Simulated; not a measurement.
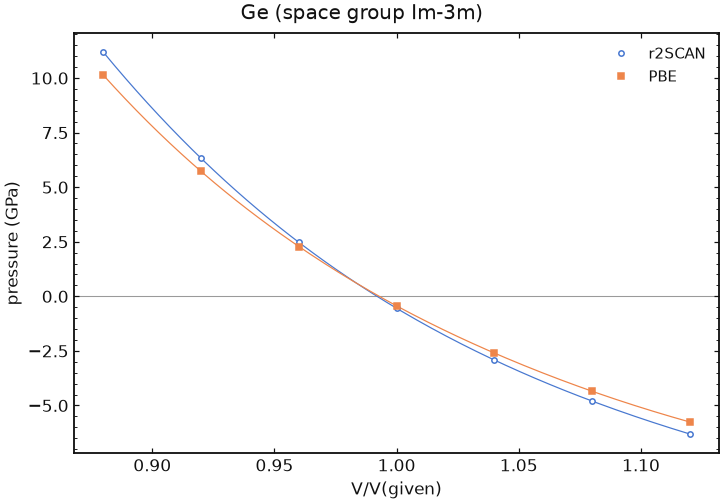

Pressure against V/V(given), with one curve for each functional, for Ge (space group Im-3m).

Settings that differ: r2SCAN: wave cutoff 500 eV; PBE: wave cutoff 420 eV; V(given) differs: r2SCAN 18.76 Å³/atom, PBE 19.33 Å³/atom.

The fitted equilibrium volumes, smallest first, are r2SCAN 18.56, PBE 19.15 Å³/atom. The fitted bulk moduli, smallest first, are PBE 62.6, r2SCAN 70.1 GPa. For r2SCAN, the pressure falls from 11.18 GPa at V/V(given) 0.88 to −6.31 GPa at 1.12, and changes sign near 0.99. For PBE, the pressure falls from 10.13 GPa at V/V(given) 0.88 to −5.76 GPa at 1.12, and changes sign near 0.99.

Computed with an electronic-structure code: plane-wave DFT, scalar-relativistic PAW made under PBE with cores redone for the functional, no dispersion; the given relaxed cell is scaled uniformly, energy at zero smearing counts from the unscaled cell, pressure at the given Fermi-Dirac smearing is positive in compression. All runs: no spin polarisation.

| setting | value |
| --- | --- |
| smearing width | 0.1 eV |
| k mesh | 15×15×15 |

Wall times: PBE equation of state (7 runs), 2.1 to 4.2 s each; r2SCAN equation of state (7 runs), 4.4 to 6.1 s each. They ran on one thread of Intel Xeon Platinum 8259CL (Skylake/Cascade Lake). This isn't a like-for-like benchmark. The hosts were shared, so the times are rough. The program was a development build.
